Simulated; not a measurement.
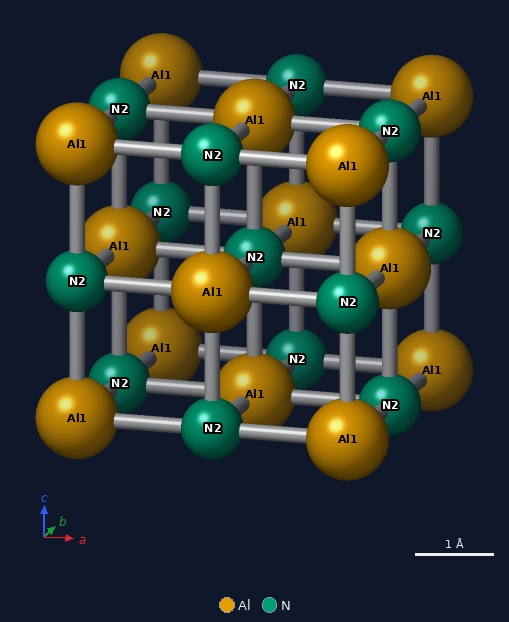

Figure 1. The input geometry of run A (ball-and-stick view of the cell 4 times as large as that of the calculation, set on its symmetry axes, seen slightly off an axis; atoms are numbered from 1 in the order of the input).

# What a change does: band-structure calculation on AlN

System: AlN (2 atoms in the cell).
Method of run A: DFT, PBE, all-electron LAPW, scalar-relativistic, no spin polarisation.

Its volume is 0.72 times that of the source entry. Text and figures count atoms from 1; the logs count them from 0 in places.

### Input file, run A
```yaml
crystal:
  lattice:
    - [0.0, 1.8241802122, 1.8241802122]
    - [1.8241802122, 0.0, 1.8241802122]
    - [1.8241802122, 1.8241802122, 0.0]
  atoms:
    - { symbol: Al, position: [0.0, 0.0, 0.0] }
    - { symbol: "N", position: [0.5, 0.5, 0.5] }
kpoints:
  mp_grid: { grid: [17, 17, 17] }
  band_path:
    path:
      - [0.0, 0.0, 0.0]
      - [0.5, 0.0, 0.5]
      - [0.625, 0.25, 0.625]
      - [0.375, 0.375, 0.75]
      - [0.0, 0.0, 0.0]
      - [0.5, 0.5, 0.5]
      - [0.5, 0.25, 0.75]
      - [0.5, 0.0, 0.5]
    npoints: 8
scf:
  occupations: { method: fermi_dirac, width: 0.05 }
hamiltonian:
  xc: pbe
  pseudopotentials: { kind: all_electron, lapw: { basis_error: 0.001 } }
output:
  forces: true
  stress: true
  eigenvalues: true
  populations: true
  dos: { projected: true, de: 0.2, e_range: [-14, 8] }
```

Command:
```bash
dft run input.yaml --threads 1 --pin off --max-ram 2048MiB --backend cpu --events-out ev --progress --plain --runs-dir out
```

Hardware: 1 thread of Intel Xeon @ 2.90GHz (Ice Lake), 64 GiB of memory available, shared host.

### Output, shortened to warnings, some set-up lines, iterations and results (run A)
```
Basis set: ecut = 408.90929381433233 eV, 259 PW (Γ), exchange–correlation at level 2
Symmetry: 48 space group operations
k-points: 165 of 4913
Initial density: superposition of atomic densities (chi_scale 0.1, normalization cell, long waves kept (reshape's long-wave potential 0.00 eV rms))
[...]
SCF iter   1: F=—  HF=-8100.510548 eV  |F-HF|=—  |Δ(HF+E_count)|=         —  Δρ=1.95e-1  dr2=3.83e0  ethr=2.13e-2  ⟨swp⟩=2.0  Hψ=15364  notcnv=0
SCF iter   2: F=—  HF=-8098.342469 eV  |F-HF|=—  |Δ(HF+E_count)|=    2.17e0  Δρ=2.24e-2  dr2=1.34e-2  ethr=7.51e-5  ⟨swp⟩=2.9  Hψ=11727  notcnv=0
SCF iter   3: F=—  HF=-8098.302707 eV  |F-HF|=—  |Δ(HF+E_count)|=         —  Δρ=1.57e-2  dr2=1.88e-2  ethr=7.44e-5  ⟨swp⟩=3.0  Hψ=6845  notcnv=0
SCF iter   4: F=—  HF=-8098.303147 eV  |F-HF|=—  |Δ(HF+E_count)|=   4.40e-4  Δρ=1.92e-3  dr2=2.70e-4  ethr=7.44e-5  ⟨swp⟩=2.0  Hψ=6419  notcnv=0
SCF iter   5: F=—  HF=-8098.303222 eV  |F-HF|=—  |Δ(HF+E_count)|=   7.45e-5  Δρ=2.56e-4  dr2=3.51e-6  ethr=1.50e-6  ⟨swp⟩=2.0  Hψ=5775  notcnv=0
SCF iter   6: F=—  HF=-8098.303225 eV  |F-HF|=—  |Δ(HF+E_count)|=   3.05e-6  Δρ=2.72e-5  dr2=1.91e-8  ethr=1.95e-8  ⟨swp⟩=2.2  Hψ=5805  notcnv=0
SCF iter   7: F=-8098.303225 eV  HF=-8098.303225 eV  |F-HF|=2.55e-11  |Δ(HF+E_count)|=   4.00e-8  Δρ=1.46e-6  dr2=7.41e-11  ethr=1.06e-10  ⟨swp⟩=3.0  Hψ=6435  notcnv=0
SCF 1 converged in 7 iterations: F = -8098.303225 eV  dr2 = 7.41e-11
NSCF: frozen V_eff on 57 k-points
SCF converged after 7 iterations
Free energy (F): -8098.303225 eV
Harris-Foulkes:  -8098.303225 eV  (|F-HF|=2.55e-11)
Internal energy: -8098.303225 eV  (E = F + TS)
E sigma→0 (E₀):  -8098.303225 eV
Fermi energy:    21.179668 eV
--- Per-component energies (eV) ---
  E_band       = -1047.105137
  E_kinetic    = 8142.796856
  E_xc         = -705.817616
  E_electrostatic = -15535.282465  (all electrons and nuclei)
  E_smearing   = -0.000000  (= −TS)
  E_closure    = 0.000000  (closes the sum)
  E_atoms      = -8085.525438  (free atoms, spherical and without spin; not in F)
  Σ components = -8098.303225   (vs F -8098.303225, Δ=0.00e0)
  Basis errors (estimates in eV, not in F): energy 4.0e-4 per atom: plane waves 3.5e-4 (1.9e-4 summed), levels above the bands 1.5e-121, relativity 3.3e-8, radial functions 5.0e-5, core shells 1.3e-11; eigenvalues (radial functions only) 2.3e-5; not estimated: angular momenta, meshes, grids; target …
--- Forces (eV/Å), atoms counted from 1 ---
  atom   1  Al    -0.00000000     0.00000000     0.00000000
  atom   2  N      0.00000000    -0.00000000     0.00000000
  max |Σ_I F_I| component: 9.86e-31 eV/Å
--- Stress (GPa, compression-positive) ---
      156.873784       0.000000      -0.000000
        0.000000     156.873784       0.000000
       -0.000000       0.000000     156.873784
  P = ⅓ Tr σ = 156.8738 GPa (1568.738 kbar)
--- Löwdin populations: 2 sites ---
  site symbol       q [e]
     0     Al     11.8405
     1      N      8.0753
  spilling = 0.004206 (of n_electrons = 20.000000)
```

For run B the input was changed thus:
```diff
-  pseudopotentials: { kind: all_electron, lapw: { basis_error: 0.001 } }
+  pseudopotentials: { kind: paw }
+  write_density: true
+  write_potential: true
+  elf: true
+  volumetric_format: npy
```

What does this change do to the results?

The total energies belong to different models, so their difference says nothing on which is more stable or more accurate. The pressure goes from 156.87 to 156.70 GPa. The SCF takes 6 iterations against 7. On the same kind of shared host run B took about 0.12 times as long. The two runs start from different initial densities, which also moves the count.

### Output, shortened to warnings, some set-up lines, iterations and results (run B)
```
Basis set: ecut = 420 eV, 259 PW (Γ), exchange–correlation on 36×36×36 points (8 copies of the dense FFT grid, shifted against one another)
Symmetry: 48 space group operations
k-points: 165 of 4913
Initial density: superposition of atomic densities (neutral atoms: chi_scale 0, normalization atom), corrected by the library's trained network
[...]
SCF iter   1: F=—  HF=-922.164136 eV  |F-HF|=—  |Δ(HF+E_count)|=         —  Δρ=2.02e-2  dr2=4.27e-2  ethr=1.77e-3  ⟨swp⟩=5.3  Hψ=9647  notcnv=0
SCF iter   2: F=—  HF=-922.149040 eV  |F-HF|=—  |Δ(HF+E_count)|=   1.51e-2  Δρ=4.63e-3  dr2=8.82e-4  ethr=5.34e-4  ⟨swp⟩=2.6  Hψ=3549  notcnv=0
SCF iter   3: F=—  HF=-922.148734 eV  |F-HF|=—  |Δ(HF+E_count)|=   3.06e-4  Δρ=1.92e-3  dr2=1.59e-4  ethr=1.10e-5  ⟨swp⟩=2.4  Hψ=1943  notcnv=0
SCF iter   4: F=—  HF=-922.148694 eV  |F-HF|=—  |Δ(HF+E_count)|=   3.99e-5  Δρ=2.04e-4  dr2=1.71e-6  ethr=1.98e-6  ⟨swp⟩=2.0  Hψ=1977  notcnv=0
SCF iter   5: F=—  HF=-922.148688 eV  |F-HF|=—  |Δ(HF+E_count)|=   6.24e-6  Δρ=1.13e-5  dr2=5.04e-9  ethr=2.13e-8  ⟨swp⟩=2.0  Hψ=1934  notcnv=0
SCF iter   6: F=-922.148688 eV  HF=-922.148688 eV  |F-HF|=2.05e-11  |Δ(HF+E_count)|=   3.89e-9  Δρ=7.16e-7  dr2=1.34e-11  ethr=6.30e-11  ⟨swp⟩=5.3  Hψ=8164  notcnv=0
SCF 1 converged in 6 iterations: F = -922.148688 eV  dr2 = 1.34e-11
NSCF: frozen V_eff on 57 k-points
SCF converged after 6 iterations
Free energy (F): -922.148688 eV
Harris-Foulkes:  -922.148688 eV  (|F-HF|=2.05e-11)
Internal energy: -922.148688 eV  (E = F + TS)
E sigma→0 (E₀):  -922.148688 eV
Fermi energy:    18.580693 eV
--- Per-component energies (eV) ---
  E_band       = 68.729628
  E_kinetic    = 181.331429
  E_local      = -138.756575  (includes V_loc(G=0)·N_el)
  E_nonlocal   = 58.025184
  E_hartree    = 55.008634
  E_xc         = -108.069318
  E_vxc        = -116.179503  (∫ρ·V_xc dr)
  E_paw        = -597.542045  (= ΣΔE_a)
  E_vpaw       = -25.708267  (= ΣTr[D̂ρ^β])
  E_aug_tail   = 0.000106  (compensation charges beyond the density's cutoff)
  E_ewald      = -372.146102
  E_smearing   = -0.000000  (= −TS)
  E_closure    = 0.000000  (closes the sum)
  Σ components = -922.148688   (vs F -922.148688, Δ=0.00e0)
--- Forces (eV/Å), atoms counted from 1 ---
  atom   1  Al    -0.00000000     0.00000000    -0.00000000
  atom   2  N      0.00000000    -0.00000000     0.00000000
  max |Σ_I F_I| component: 7.03e-30 eV/Å
--- Stress (GPa, compression-positive) ---
      156.704333      -0.000000      -0.000000
        0.000000     156.704333      -0.000000
        0.000000       0.000000     156.704333
  P = ⅓ Tr σ = 156.7043 GPa (1567.043 kbar)
--- Löwdin populations: 2 sites ---
  site symbol       q [e]
     0     Al      1.7663
     1      N      6.1402
  spilling = 0.011684 (of n_electrons = 8.000000)
```

### The two runs side by side

| quantity | run A | run B |
| --- | --- | --- |
| outcome | converged | converged |
| free energy per atom (eV) | −4049.1516 | −461.0743 |
| gap on the mesh (eV) | 4.61 | 4.59 |
| pressure (GPa) | 156.87 | 156.70 |
| largest force (eV/Å) | 0.000 | 0.000 |
| SCF iterations | 7 | 6 |
| irreducible k-points | 165 | 165 |
| plane waves at Γ | 259 | 259 |
| wall time (shared host) | 17 s | 2 s |

For both runs: The cell is under a pressure of 157 GPa at this level, so it is not at its volume of zero pressure.
